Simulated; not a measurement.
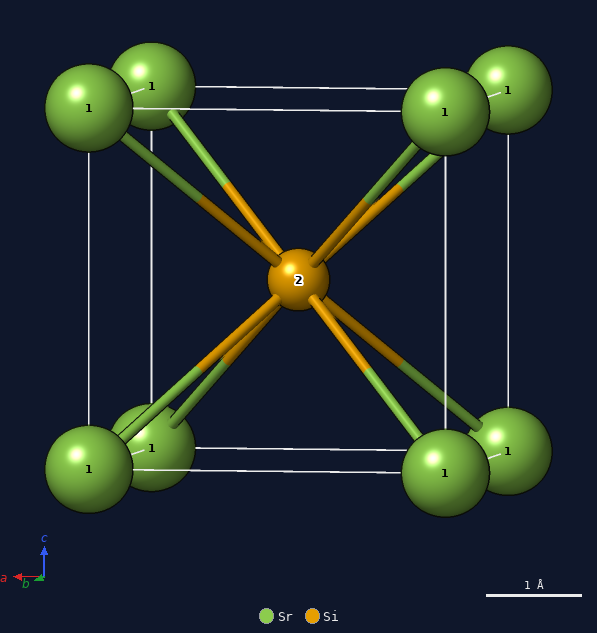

Reference structure: solid SrSi (built on the CsCl type). The picture is a ball-and-stick view of the cell of the calculation, seen from a free direction.

Method: DFT r2SCAN, scalar-relativistic, plane waves, PAW. Set-up: plane-wave cutoff 500 eV; k-point mesh 10 × 10 × 10; occupations gaussian; smearing width 0.05 eV; no spin polarisation.

The variant: All lengths are scaled by −0.7 % (volume −2.0 %), the atoms keeping their fractional coordinates. No relaxation follows.

> What does the calculation give for the changed structure?

Energy change: +1.5 meV per atom. The pressure goes from 0.0 to 0.8 GPa. All forces vanish by symmetry. Both are metals. Near-neighbour distances before and after: Si–Sr 3.301 → 3.278 Å. The space group stays Pm-3m (No. 221).

Wall time of the runs with 2 atoms in the input: r2SCAN single point, 6.1 s; r2SCAN elastic-constant run, 70 s. They ran on 2 threads of Arm Neoverse N1. This isn't a like-for-like benchmark. The hosts were shared, so the times are rough. The program was a development build.
